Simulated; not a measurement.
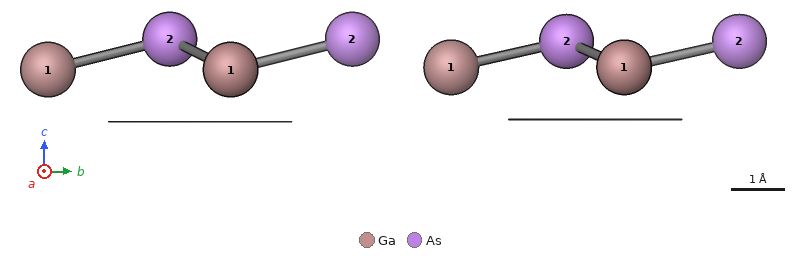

Two geometries of a slab of composition GaAs (coarse preliminary run), drawn at one scale. One is the start of a relaxation, the other its converged end. Style: ball-and-stick. Shown: the 2 × 1 repeat of the cell, outlined in the plane, without the vacuum, along the a axis.

Method: DFT PBE, scalar-relativistic, plane waves, PAW. Set-up: plane-wave cutoff 420 eV; k-point mesh 6 × 6 × 1; occupations gaussian; smearing width 0.1 eV; no spin polarisation; cell and atoms relaxed; force threshold 0.05 eV/Å; at most 80 steps.

Which one is relaxed?

Answer. The left one is the relaxed one. The energy falls by 0.268 eV per cell of the calculation in 5 accepted moves (6 points after the start). The largest force component goes from 0.63 to 0.00016 eV/Å. The SCF was repeated once at an unchanged geometry on a basis and grid sized afresh for the cell, which shifted the energy by 1.4 meV per cell of the calculation at most. The largest moves relative to the cell and the layer's centre, 0.042 Å, are those of Ga1 and As2. Ga1 goes along the normal (−c). Largest moves by element: Ga 0.042 Å, As 0.042 Å. In the plane the drawn cell goes a 7.655 → 8.085 Å (+5.6 %), b 3.828 → 4.042 Å (+5.6 %). Near-neighbour distances that change, for instance: Ga1–As2 2.265 → 2.405 Å. The program noted that it reset the height of the cell.

Cost: a run of the PBE cell relaxation behind this (2 atoms in its input) took 10 s of wall time on 4 threads of Arm Neoverse V1, with a peak memory of 0.61 GiB. The command was `dft run input.yaml --threads 4 --pin off --max-ram 9216MiB --backend cpu --events-out ev --progress --plain --runs-dir out`. The host was shared, so the time is rough. The program was a development build.
